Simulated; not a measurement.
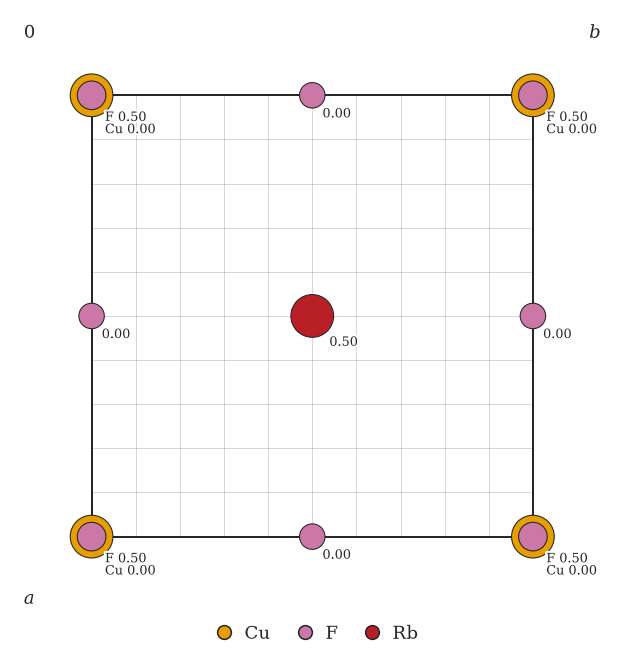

Plan of a unit cell projected along c (a down the page, b across); the numbers are heights as fractions of c, and atoms on the cell's edges are repeated. The grid marks tenths of a and b. Source: coordinates from a relaxation with the program, DFT, PAW plane waves, r2scan; the starting structure was generated, so it need not be a known form of this composition. Geometry calculated from the standardised cell; symmetry tolerance 0.002 Å.

a = 4.072 Å, b = 4.072 Å, c = 4.072 Å, α = 90.00°, β = 90.00°, γ = 90.00°.

Question: What does the cell contain?

Answer: 1 Cu, 3 F, 1 Rb: RbCuF3, Z = 1.

Question: Which space group?

Answer: Pm-3m (No. 221), primitive cubic.

Question: Give the independent sites, coordinates to two places.

Answer:
```csv
atom,site,symmetry,x,y,z
Cu,1a,m-3m,0.00,0.00,0.00
F,3d,4/mm.m,0.50,0.00,0.00
Rb,1b,m-3m,0.50,0.50,0.50
```

Run time: the run behind this (5 atoms in its input) took 34 s on 2 threads of Arm Neoverse V2, with a peak memory of 0.52 GiB. The host was shared, so the time is rough. The program was a development build.
